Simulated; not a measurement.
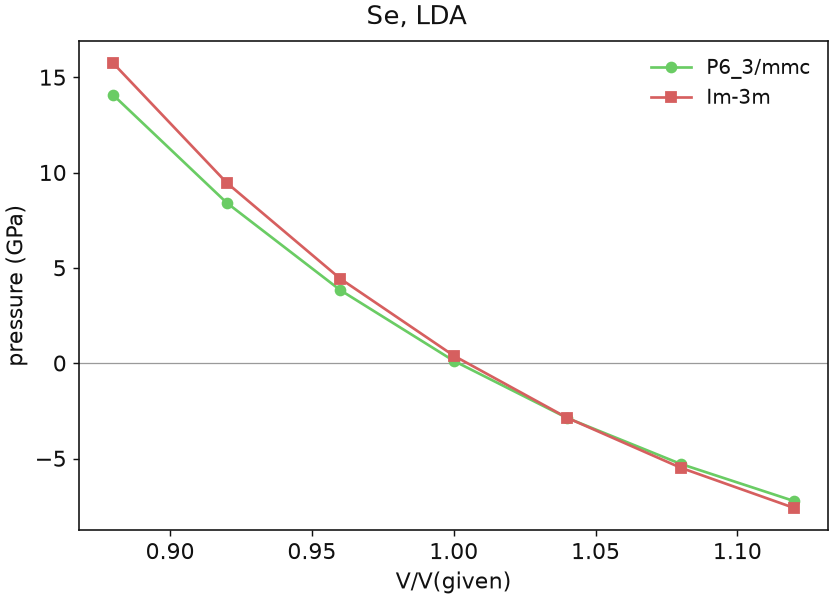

The figure shows the pressure against V/V(given), with one curve for each structure, for Se.

Computed with an electronic-structure code: plane-wave DFT, scalar-relativistic PAW made under PBE with cores redone for the functional, no dispersion; the given relaxed cell is scaled uniformly, energy at zero smearing counts from the unscaled cell, pressure at the given Fermi-Dirac smearing is positive in compression. Level: LDA, no spin polarisation.

| setting | value |
| --- | --- |
| wave cutoff | 420 eV |
| smearing width | 0.1 eV |

Settings that differ: P6_3/mmc: k mesh 11×11×5; Im-3m: k mesh 15×15×15; V(given) differs: P6_3/mmc 21.03 Å³/atom, Im-3m 18.91 Å³/atom.

Give the values behind the plot as a table.

P6_3/mmc:
```tsv
V/V(given)	pressure (GPa)
0.88	14.07
0.92	8.42
0.96	3.84
1.00	0.13
1.04	-2.87
1.08	-5.28
1.12	-7.23
```

Im-3m:
```tsv
V/V(given)	pressure (GPa)
0.88	15.74
0.92	9.47
0.96	4.44
1.00	0.40
1.04	-2.86
1.08	-5.48
1.12	-7.59
```

Cost: 14 timed runs behind this took 0.46 to 5.2 s of wall time each (median 1.6 s), on 2 threads (processor not recorded). The program was a development build.
